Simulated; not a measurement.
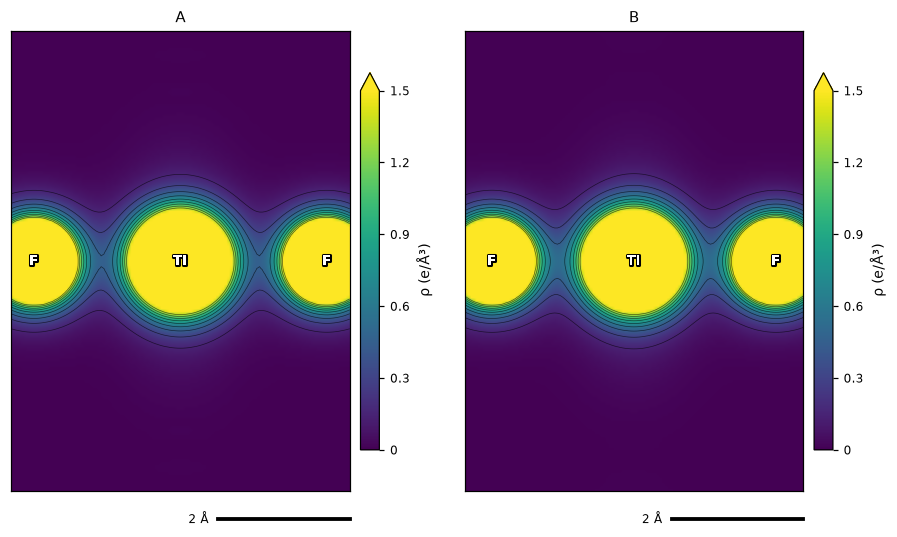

TlF3. The valence pseudo-density of two cells that differ in size, on the (011) plane of each (indices in the axes of the calculation cell), at one length scale and on one colour scale: A has 22.1 Å³ an atom and B 20.2.

Level of theory: DFT PBE, scalar-relativistic, plane waves, PAW.

Core electrons are frozen (PAW), and the valence fields are smoothed inside the atomic spheres.

The larger cell:

```
CELL_PARAMETERS angstrom
4.45202 0.00000 0.00000
0.00000 4.45202 0.00000
0.00000 0.00000 4.45202
ATOMIC_POSITIONS crystal
Tl 0.50000 0.50000 0.50000
F 0.50000 0.50000 0.00000
F 0.00000 0.50000 0.50000
F 0.50000 0.00000 0.50000
```

The smaller cell: a = 4.322 Å, b = 4.322 Å, c = 4.322 Å, α = 90.00°, β = 90.00°, γ = 90.00°.

What changes from the larger cell to the smaller?

Answer. From the larger cell to the smaller, the shortest Tl–F contact goes from 2.23 to 2.16 Å, and the density at its midpoint from 0.49 to 0.57 e/Å³; the pressure goes from −3.4 to 2.2 GPa; the Kohn–Sham gap goes from 0.52 eV to 0.81 eV.

Timing: of two timed runs behind this (PBE single point; inputs of 4 atoms), the shorter needed 2.7 s of wall time and the longer 2.9 s, on one thread of Arm Neoverse V1. The hosts were shared with other jobs. The program was a development build.
